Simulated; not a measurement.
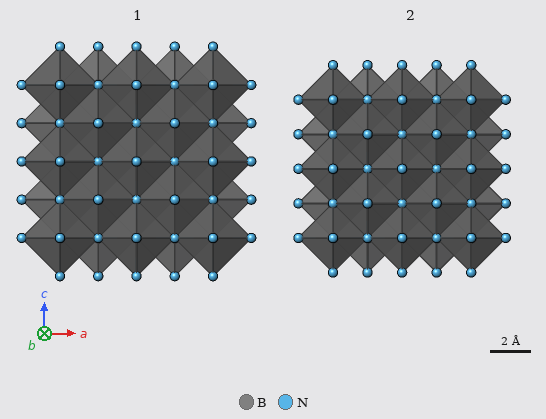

Two geometries of crystalline BN (a generated structure, set up in Fm-3m) (coarse preliminary run), drawn at one scale. One is the start of a relaxation, the other its converged end. The picture is a polyhedral view of the conventional cell (4 times the calculation's cell), repeated 2 × 1 × 2 with one cell outlined, seen along the b axis. Lengths and directions refer to the drawn axes.

Method: DFT PBE, scalar-relativistic, plane waves, PAW. (plane-wave cutoff 420 eV; k-point mesh 8 × 8 × 8; occupations gaussian; smearing width 0.1 eV; no spin polarisation; cell and atoms relaxed; force threshold 0.04 eV/Å; at most 70 steps)

Q: Which one is relaxed?

A: Structure 2 is the relaxed one. The energy falls by 0.957 eV per cell of the calculation in 5 accepted moves (7 points after the start). All forces vanish by symmetry, so only the cell relaxes. The pressure goes from −61.39 to 0.01 GPa. The SCF was repeated twice at an unchanged geometry on a basis and grid sized afresh for the cell, which shifted the energy by 6.5 meV per cell of the calculation at most. No atom moves by more than 0.005 Å relative to the cell. The volume changes by −26.2 %, with a = b = c 3.877 → 3.503 Å (−9.6 %). Among the contacts that change: B–N 1.939 → 1.752 Å. The space group stays Fm-3m (No. 225). Cost: 3.4 s on 1 thread of Arm Neoverse V2 (shared host), peak memory 0.25 GiB.
